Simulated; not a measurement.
System: P (space group Im-3m).

Computed with an electronic-structure code: plane-wave DFT, scalar-relativistic PAW made under PBE with cores redone for the functional, no dispersion; the given relaxed cell is scaled uniformly, energy at zero smearing counts from the unscaled cell, pressure at the given Fermi-Dirac smearing is positive in compression. All runs: no spin polarisation.

- smearing width: 0.1 eV
- k mesh: 16×16×16

Settings that differ: r2SCAN: wave cutoff 500 eV; PBE: wave cutoff 420 eV; V(given) differs: r2SCAN 14.35 Å³/atom, PBE 14.23 Å³/atom.

What does the calculation give for the energy change per atom against V/V(given), with one curve for each functional? The cases: r2SCAN; PBE.

The fitted equilibrium volumes, smallest first, are PBE 14.23, r2SCAN 14.32 Å³/atom. The fitted bulk moduli, smallest first, are r2SCAN 95.2, PBE 96.7 GPa.

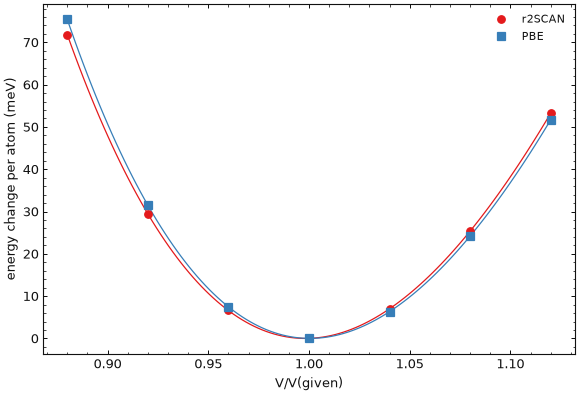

Time and hardware: 14 timed runs behind this took 1.9 to 5.2 s of wall time each (median 3 s), on one thread of Intel Xeon Platinum 8259CL (Skylake/Cascade Lake). The hosts were shared, so the times are rough. The program was a development build.
